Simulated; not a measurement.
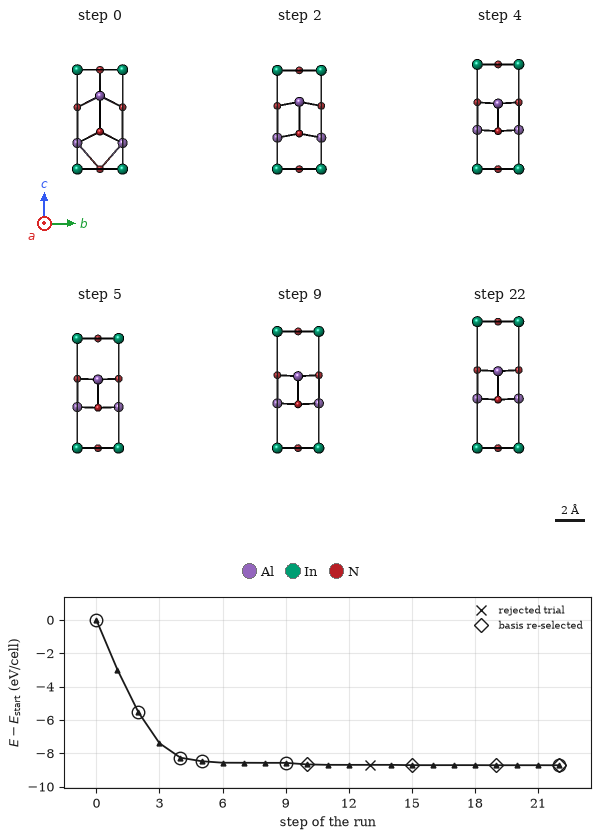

Frames of a relaxation of solid Al₂InN₃ (built on the Hf2CuSb3-115 type type), marked on the history of the run. A ball-and-stick model of the cell of the calculation, seen along the a axis.

Theory: DFT, PBEsol, plane waves, PAW. Set-up: plane-wave cutoff 420 eV; k-point mesh 6 × 6 × 4; occupations fermi dirac; smearing width 0.03 eV; no spin polarisation; cell and atoms relaxed; force threshold 0.01 eV/Å; at most 120 steps.

> What happens along the run?

The energy falls by 8.711 eV per cell of the calculation in 17 accepted moves (22 points after the start). The largest force component goes from 7.5 to 0.00022 eV/Å. The pressure goes from −2.55 to 0.00 GPa. The line search rejected the trial step at point 13 of the run, counted from 0. At 4 points the geometry stayed and the basis and grid were re-selected for the new cell (energy shift of 92.2 meV per cell of the calculation at most each time). The largest moves relative to the cell, 1.15 Å, are those of Al atoms. By element the largest moves are Al 1.15 Å, N 0.05 Å. In stays in place. The volume changes by +6.4 %, with a = b 3.190 → 2.917 Å (−8.5 %), c 6.997 → 8.904 Å (+27.3 %). Among the contacts that change: Al–N 2.434 → 3.783 Å, Al–In 2.434 → 3.783 Å, Al–N 2.518 → 2.004 Å, Al–N 2.394 → 2.064 Å. Among the angles between lasting bonds that change: N–Al–N 140.8° → 175.5°, Al–N–Al 140.8° → 175.5°, N–Al–N 83.6° → 89.9°. The space group stays P-4m2 (No. 115). The run took 35 s on 2 threads of AMD EPYC 7R13 Processor (Zen 3) (shared host), peak memory 0.6 GiB. Energy changes below include the shifts from bases selected anew. From step 0 to 2: Al atoms move most (0.39 Å), volume −6.4 %, energy −5.539 eV per cell of the calculation. From step 2 to 4: Al atoms move most (0.41 Å), volume −5.5 %, energy −2.721 eV per cell of the calculation. From step 4 to 5: N atoms move most (0.04 Å), volume +4.1 %, energy −0.209 eV per cell of the calculation. From step 5 to 9: Al atoms move most (0.08 Å), volume +7.2 %, energy −98.5 meV per cell of the calculation. From step 9 to 22: Al and N atoms move most (0.07 Å), volume +7.9 %, energy −0.143 eV per cell of the calculation.

```
step  E − E(0), meV/atom  largest force component, eV/Å  pressure, GPa  volume, Å³/atom                      note
   0                0.00                         7.4739          -2.55           11.864                          
   1             -496.92                         5.9811          -9.95           11.623                          
   2             -923.16                         4.6502         -10.53           11.103                          
   3            -1231.76                         2.6432          -3.18           10.598                          
   4            -1376.73                         0.3916           8.72           10.492                          
   5            -1411.52                         0.2690           5.04           10.920                          
   6            -1426.72                         0.1778           2.13           11.451                          
   7            -1427.24                         0.1972          -0.80           11.773                          
   8            -1427.93                         0.0134          -0.05           11.707                          
   9            -1427.94                         0.0023           0.02           11.705                          
  10            -1443.30                         0.0478           1.24           11.705  same geometry, new basis
  11            -1447.93                         0.0621           0.61           12.092                          
  12            -1448.12                         0.0466          -0.13           12.328                          
  13            -1448.10                         0.0644           0.09           12.325                  rejected
  14            -1448.16                         0.0008           0.00           12.320                          
  15            -1451.13                         0.0032           0.33           12.320  same geometry, new basis
  16            -1451.14                         0.0076           0.14           12.476                          
  17            -1450.95                         0.0155          -0.04           12.560                          
  18            -1450.94                         0.0012           0.00           12.567                          
  19            -1451.79                         0.0017           0.03           12.567  same geometry, new basis
  20            -1451.69                         0.0003           0.01           12.613                          
  21            -1451.65                         0.0000           0.00           12.628                          
  22            -1451.82                         0.0002           0.00           12.628  same geometry, new basis
```
